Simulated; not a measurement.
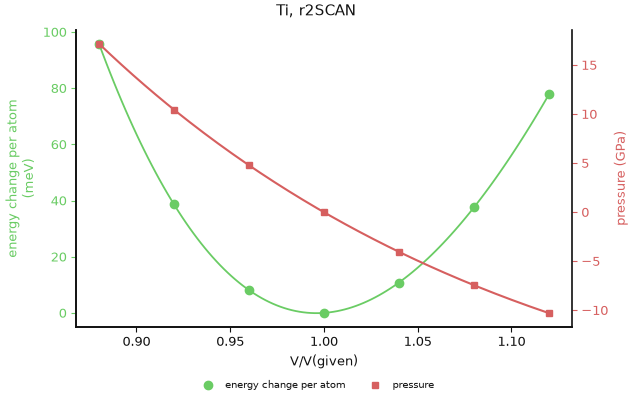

The picture above shows the energy change per atom and pressure against V/V(given) for Ti, space group Im-3m (No. 229).

Cell as given: a = 2.820 Å, b = 2.820 Å, c = 2.820 Å, α = 109.47°, β = 109.47°, γ = 109.47°; 1 atom.

Calculation: plane-wave DFT, scalar-relativistic PAW made under PBE with cores redone for the functional, no dispersion; the given relaxed cell is scaled uniformly, energy at zero smearing counts from the unscaled cell, pressure at the given Fermi-Dirac smearing is positive in compression. Level: r2SCAN, no spin polarisation.

wave cutoff 500 eV; smearing width 0.1 eV; k mesh 15×15×15.

V(given) is 17.26 Å³/atom.

Give the values behind the plot as a table.

| V/V(given) | energy change per atom (meV) | pressure (GPa) |
| --- | --- | --- |
| 0.88 | 95.84 | 17.18 |
| 0.92 | 38.68 | 10.45 |
| 0.96 | 8.11 | 4.78 |
| 1.00 | 0.00 | −0.01 |
| 1.04 | 10.83 | −4.05 |
| 1.08 | 37.62 | −7.45 |
| 1.12 | 77.80 | −10.30 |

Timing: 7 timed runs behind this (r2SCAN equation of state) needed 4.4 to 6 s of wall time each (median 5.3 s), on one thread of Intel Xeon Platinum 8259CL (Skylake/Cascade Lake). The hosts were shared with other jobs. The program was a development build.
